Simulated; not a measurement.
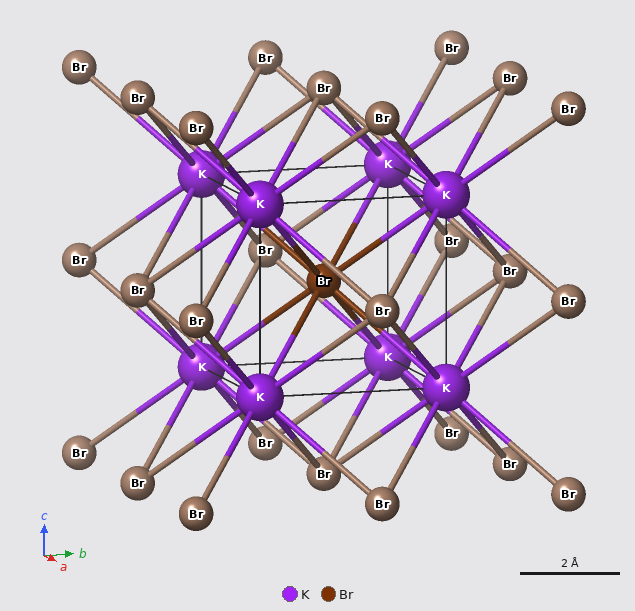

We look at a ball-and-stick model of the crystal slightly off an axis. Thin lines show the unit cell, with boundary atoms drawn in all their periodic places. The bonded neighbours beyond the faces are included, in fainter colours.

KBr, a = 3.976 Å, b = 3.976 Å, c = 3.976 Å, α = 90.00°, β = 90.00°, γ = 90.29°. Strictly the space group is Cmmm (No. 65, within 0.01 Å). It is a distorted form of a primitive cubic structure, space group Pm-3m (No. 221) within 0.25 Å: caesium chloride (CsCl, B2) type. The model was built from a structure type filled with these elements by a generator (whether the compound takes this form wasn't checked). The cell was then strained or its atoms displaced on purpose. It was run through an electronic-structure code as a DFT input.

This one geometry was computed with an electronic-structure code (DFT, plane waves, PAW) at three levels of theory: PBE, HSE06 and r2SCAN. It was relaxed with r2SCAN and then strained.

Q: How does the band gap change with the level of theory?

A: PBE: a gap of 4.02 eV, indirect; r2SCAN: a gap of 4.77 eV, indirect; HSE06: a gap of 5.19 eV, indirect.

Q: Collect the results in a table.

A:
| level | cutoff (eV) | k-mesh of the run's cell | gap (eV) | pressure (GPa) |
| --- | --- | --- | --- | --- |
| PBE | 420 | 6×6×6 | 4.02 | 0.8 |
| HSE06 | 420 | 4×4×4 | 5.19 | 0.5 |
| r2SCAN | 500 | 6×6×6 | 4.77 | 0.0 |

Gaps are taken on the k-mesh or band path of each run.

Wall time of the runs with 2 atoms in the input: PBE single point, 1.7 s; r2SCAN single point, 3.9 s; HSE06 single point, 21 s. They ran on 4 threads of Arm Neoverse N1. Launch command: `dft run input.yaml --threads 4 --pin off --max-ram 3686MiB --backend cpu --events-out ev --progress --plain --runs-dir out`. This isn't a like-for-like benchmark. The hosts were shared, so the times are rough. The program was a development build.
